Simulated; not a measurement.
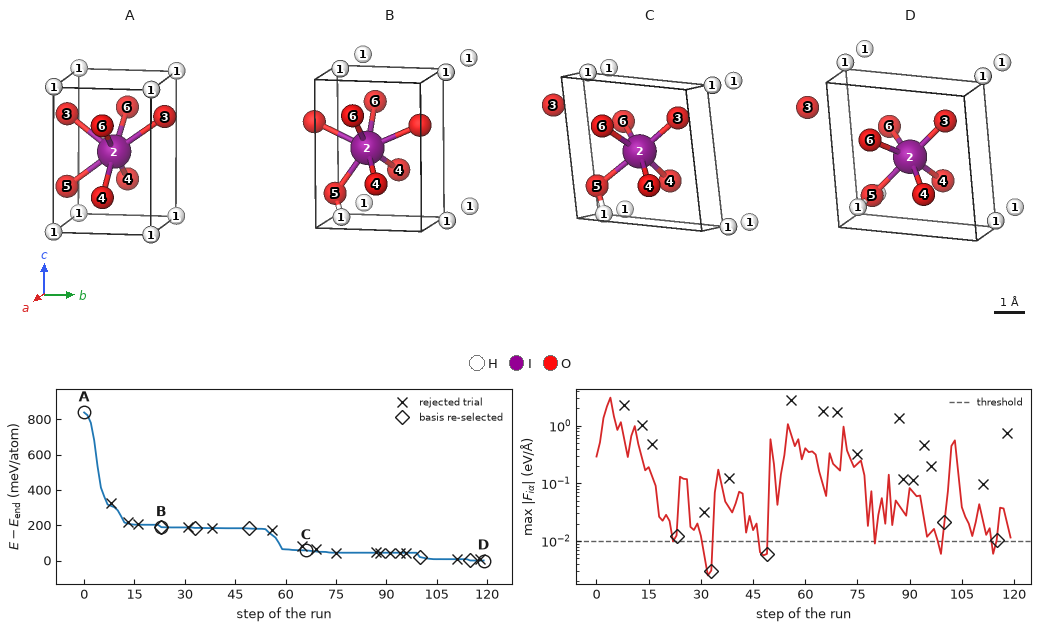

Frames of a relaxation of a crystal of HIO4 (built on the NaHoF4-123 type type), marked on the history of the run. Style: ball-and-stick. Shown: the cell of the calculation, slightly off an axis.

Case: shaken.

Level of theory: DFT, PBEsol, plane waves, PAW.

Input
```yaml
crystal:
  lattice:
    - [3.3908332711, -0.0336297638, -0.0142569695]
    - [-0.0336297638, 3.3948569031, 0.0298918139]
    - [-0.0205498656, 0.0430857875, 4.9980817117]
  atoms:
    - { symbol: H, position: [-0.0050461408, 0.0026310593, 0.0034158098] }
    - { symbol: I, position: [0.5028242973, 0.4947881009, 0.5026473332] }
    - { symbol: O, position: [0.4984913997, 0.0115685202, 0.7534880438] }
    - { symbol: O, position: [0.0023013469, 0.5037267042, 0.2500177892] }
    - { symbol: O, position: [0.5081521116, 0.013154035, 0.254501889] }
    - { symbol: O, position: [-0.0011718683, 0.5002711535, 0.744287471] }
kpoints:
  mp_grid: { grid: [6, 6, 4] }
hamiltonian:
  xc: pbesol
scf:
  occupations: { method: fermi_dirac, width: 0.05 }
relax:
  f_tol: 0.01
  cell: {}
  max_steps: 120
```

Launched with:
```bash
dft run input.yaml --threads 2 --pin off --max-ram 2211MiB --backend cpu --events-out ev --progress --plain --runs-dir out
```

**What happens along the run?**

The relaxation stopped without meeting its thresholds, so the last structure isn't shown to be converged. After 98 accepted moves (119 points after the start) the energy has fallen by 839 meV per atom. The largest force component goes from 0.29 to 0.011 eV/Å. Pressure: 2.92 GPa at the start and 0.01 GPa at the end. The line search rejected the trial steps at points 8, 13, 16, 31, 38, 56, 65, 69 and more of the run, counted from 0. The SCF was repeated 5 times at an unchanged geometry on a basis and grid sized afresh for the cell, which shifted the energy by 24.4 meV per atom at most. O3 moves most relative to the cell: 1.18 Å along −b. By element the largest moves are O 1.18 Å, H 0.92 Å, I 0.11 Å. The volume changes by +25.0 %, with a 3.391 → 3.001 Å (−11.5 %), b 3.395 → 4.833 Å (+42.4 %), c 4.998 → 5.013 Å (+0.3 %), α 89.0° → 97.3°, β 90.5° → 86.8°, γ 91.1° → 87.6°. Some distances before and after: I2–O3 2.047 → 3.920 Å, I2–O5 2.135 → 3.861 Å, I2–I2 3.395 → 4.833 Å, H1–O5 2.083 → 0.993 Å. New near contacts form: H1–O5 (2.08 → 0.99 Å). Near contacts open: I2–O3 (2.05 → 3.92 Å). Among the angles between lasting bonds that change: I2–O6–I2 109.0° → 98.0°, I2–O4–I2 106.7° → 97.9°. The space group stays P1 (No. 1). Energy changes below include the shifts from bases selected anew. From step 0 to 23: H1 moves most (0.99 Å), volume +7.5 %, energy −650 meV per atom. From step 23 to 66: O3 moves most (0.63 Å), volume +3.4 %, energy −131 meV per atom. From step 66 to 119: H1 moves most (0.62 Å), volume +12.5 %, energy −57.6 meV per atom.

```tsv
step	E − E(0), meV/atom	largest force component, eV/Å	pressure, GPa	volume, Å³/atom	note
0	0.00	0.2918	2.92	9.587	
1	-15.58	0.5139	-2.25	9.835	
2	-58.99	1.3613	-4.41	9.970	
3	-158.28	2.1605	-4.59	9.968	
4	-305.59	3.0714	-3.60	9.959	
5	-425.67	1.4606	0.14	10.013	
6	-476.86	0.8447	-0.11	10.191	
7	-521.63	1.1512	1.24	10.366	
8	-513.75	2.3169	4.12	10.563	rejected
9	-536.54	0.2860	0.46	10.458	
10	-554.22	0.6632	0.24	10.500	
16	-634.38	0.4745	1.29	10.278	rejected
21	-636.20	0.0222	0.01	10.313	
27	-651.20	0.0175	0.07	10.609	
33	-654.05	0.0031	0.14	10.610	same geometry, new basis
39	-654.99	0.0312	0.02	10.593	
44	-655.80	0.0271	-0.11	10.483	
50	-658.08	0.5824	-0.32	10.342	
56	-663.06	2.8179	-2.99	10.636	rejected
62	-778.63	0.3582	-0.23	10.480	
67	-782.92	0.3333	-0.44	10.658	
73	-793.17	0.2639	-0.23	10.780	
79	-794.41	0.0729	-0.04	10.914	
85	-794.42	0.0188	0.01	10.929	
90	-794.35	0.0828	-0.14	10.971	
96	-794.46	0.1959	-0.22	10.971	rejected
102	-826.62	0.4454	1.30	11.279	
108	-831.08	0.0121	-0.02	11.510	
113	-831.15	0.0166	-0.01	11.506	
119	-838.67	0.0115	0.01	11.988
```

Cost: the PBEsol relaxation behind this (6 atoms in its input) lasted 3.7 min of wall time on 2 threads of AMD EPYC 9R45 (Zen 5), with a peak memory of 0.53 GiB. The host was shared with other jobs. The program was a development build.
